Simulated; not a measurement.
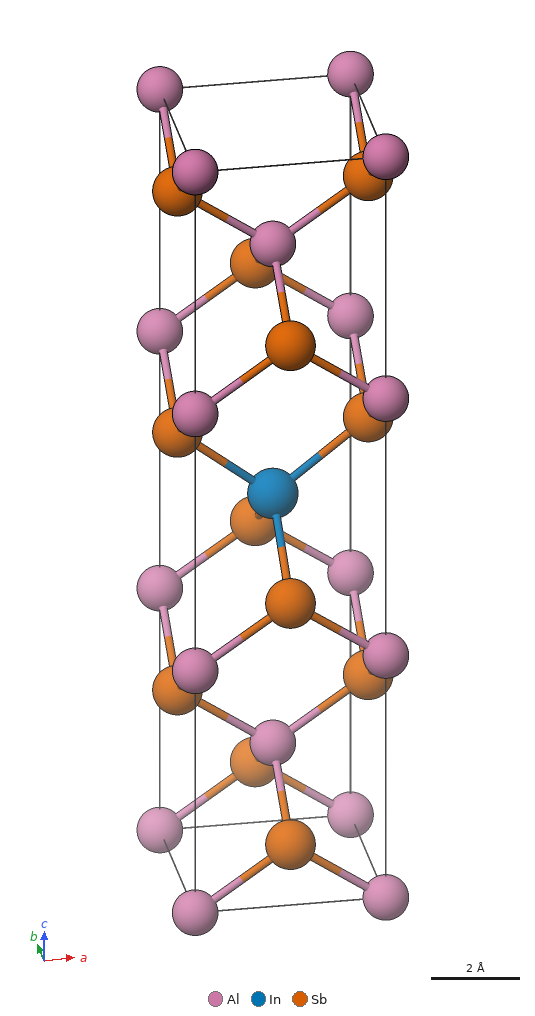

Ball-and-stick representation of a periodic structure, projected from a general direction. The frame is the conventional unit cell; atoms at its boundary are shown with their periodic copies.

Al$_{5}$InSb$_{6}$, space group P-4m2 (No. 115), a = 4.45 Å, b = 4.45 Å, c = 18.86 Å, α = 90.00°, β = 90.00°, γ = 90.00°.

Setup: unnamed code, DFT PBE, scalar-relativistic, plane waves, PAW; wavefunction cutoff 420 eV, k-point mesh 6×6×2, Gaussian smearing of 0.02 eV, no spin polarisation.

### Classify it as metallic or gapped, with the value.

A semiconductor at this level, with a gap of 0.88 eV on the k-mesh (the true edges may lie between mesh points, so the gap can be somewhat smaller).

The structure was taken from a structure type filled with these elements by a generator (whether the compound takes this form wasn't checked). The picture shows the end point of a geometry optimisation with DFT PBE, scalar-relativistic, plane waves, PAW.

Time and hardware: the PBE cell relaxation behind this (12 atoms in its input) took 3.7 min of wall time on one thread of Intel Xeon Platinum 8259CL (Skylake/Cascade Lake), with a peak memory of 0.87 GiB. The host was shared, and the program was a development build.
